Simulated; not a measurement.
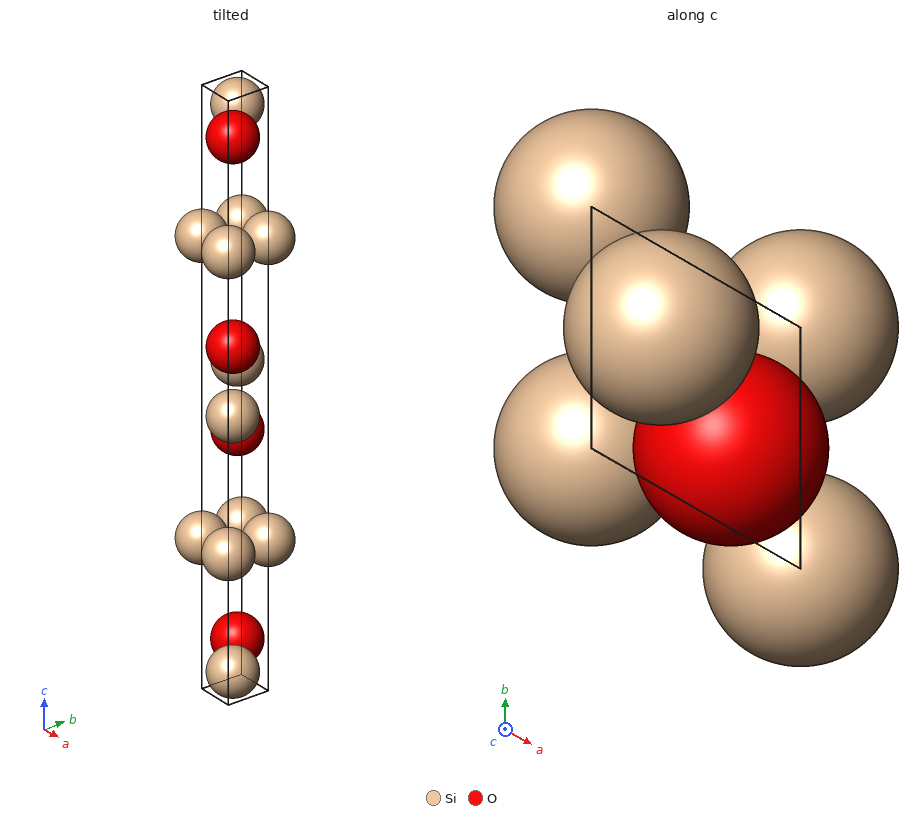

Structure drawing (space-filling), viewed slightly off an axis and along the c axis. The wireframe shows the conventional unit cell. Cell: a = 2.72 Å, b = 2.72 Å, c = 25.52 Å, α = 90.00°, β = 90.00°, γ = 120.00°.

Origin of the cell: a structure type filled with these elements by a generator (whether the compound takes this form wasn't checked). Earlier steps of the study, as a rule a relaxation of our own, may have changed the cell and positions, so they can lie some per cent off the listed ones. The program was used for an electronic-structure calculation on it.

> In words:

The stoichiometry is Si₃O₂. The space group is P6_3/mmc (No. 194); the lattice is primitive hexagonal. It has 10 atoms to the cell (6 Si, 4 O).

Level of theory: DFT PBE, scalar-relativistic, plane waves, PAW. Settings were a kinetic-energy cutoff of 420 eV, k-grid 18×18×2, Gaussian smearing of 0.1 eV, no spin polarisation.

> What does the calculation say: metal or gapped?

No gap: in this calculation bands cross the Fermi level.

> How charged are the atoms, by the Bader scheme?

Si 0.00 to +1.64 e; O -1.63 e.

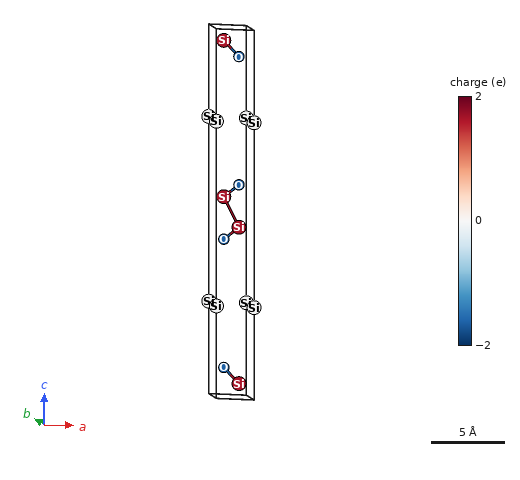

The atoms coloured by those charges. The run's cell of 10 atoms is drawn.

> Is the structure in equilibrium?

Yes. All forces vanish to within 0.01 eV/Å. The pressure is 0.0 GPa, close to zero.

Cost: the PBE single point behind this (10 atoms in its input) took 6.9 min of wall time on one thread of Intel Xeon at 2.5 GHz (Skylake/Cascade Lake), with a peak memory of 0.88 GiB. The command was `dft run input.yaml --threads 1 --pin off --max-ram 2560MiB --backend cpu --events-out ev --progress --plain --runs-dir out`. The host was shared, so the time is rough. The program was a development build.
